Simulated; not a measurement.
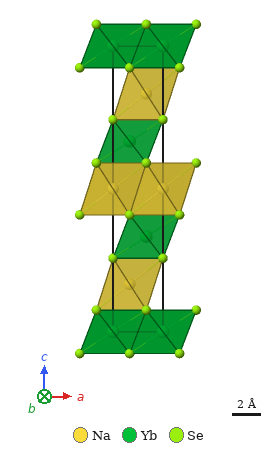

A crystal of NaYbSe2 (built on the NaFeO2 type), before the relaxation. Style: polyhedral. Shown: the conventional cell (3 times the calculation's cell), along the b axis. Lengths and directions refer to the drawn axes.

Level of theory: DFT PBE+U, scalar-relativistic, plane waves, PAW.

Input file:
```yaml
crystal:
  lattice:
    - [2.0790383118, 1.2003333288, 6.8729092851]
    - [-2.0790383118, 1.2003333288, 6.8729092851]
    - [0.0, -2.4006666581, 6.872909285]
  atoms:
    - { symbol: Na, position: [0.5, 0.5, 0.5] }
    - { symbol: Yb, position: [0.0, 0.0, 0.0], spin: 0.7 }
    - { symbol: Se, position: [0.2574861482, 0.2574861482, 0.2574861482] }
    - { symbol: Se, position: [0.7425138518, 0.7425138518, 0.7425138518] }
basis:
  ecutwfc: 420
  ecutrho_ratio: 4
kpoints:
  mp_grid: { grid: [8, 8, 8] }
hamiltonian:
  xc: pbe
  hubbard: { sites: [{ species: Yb, l: f, u_eff: 6.0 }] }
scf:
  occupations: { method: gaussian, width: 0.05 }
  lower_state_search: "off"
output:
  forces: true
  stress: true
  eigenvalues: true
  populations: true
magnetization:
  spin_polarized: true
relax:
  f_tol: 0.01
  max_steps: 40
  cell: { stress_tol: 0.1, fix: [volume] }
checkpoint:
  read: start.run
  write: ck
  compress: false
  write_wavefunctions: false
  write_every: 100000
```

Command:
```bash
dft run input.yaml --threads 4 --pin off --max-ram 7168MiB --backend cpu --events-out ev --progress --plain --runs-dir out
```

### Predict the outcome.

The energy falls by 0.1 meV per atom in 2 accepted moves (3 points after the start). Largest force component: 0.022 eV/Å at the start, 0.0047 eV/Å at the end. The pressure goes from 0.11 to 0.09 GPa. The SCF was repeated once at an unchanged geometry on a basis and grid sized afresh for the cell, which shifted the energy by less than 0.05 meV per atom at most. The atoms keep their places relative to the cell (all moves are under 0.005 Å). The drawn cell changes at constant volume: a = b 4.158 → 4.148 Å (−0.2 %), c 20.619 → 20.718 Å (+0.5 %). The space group stays R-3m (No. 166). The run took 79 s on 4 threads of Intel(R) Xeon(R) Platinum 8259CL CPU @ 2.50GHz (Skylake/Cascade Lake) (shared host), peak memory 1 GiB.

History of the run:

```json
{"step": "0", "E − E(0), meV/atom": "0.00", "largest force component, eV/Å": "0.0216", "pressure, GPa": "0.11", "note": ""}
{"step": "1", "E − E(0), meV/atom": "-0.10", "largest force component, eV/Å": "0.0245", "pressure, GPa": "0.05", "note": ""}
{"step": "2", "E − E(0), meV/atom": "-0.13", "largest force component, eV/Å": "0.0048", "pressure, GPa": "0.09", "note": ""}
{"step": "3", "E − E(0), meV/atom": "-0.13", "largest force component, eV/Å": "0.0047", "pressure, GPa": "0.09", "note": "same geometry, new basis"}
```

Final geometry:

```
Na Yb Se
1.0
     2.07403    1.19744    6.90613
    -2.07403    1.19744    6.90613
     0.00000   -2.39489    6.90613
Na Yb Se
1 1 2
Direct
  0.50000 0.50000 0.50000
  0.00000 0.00000 0.00000
  0.25731 0.25731 0.25731
  0.74269 0.74269 0.74269
```
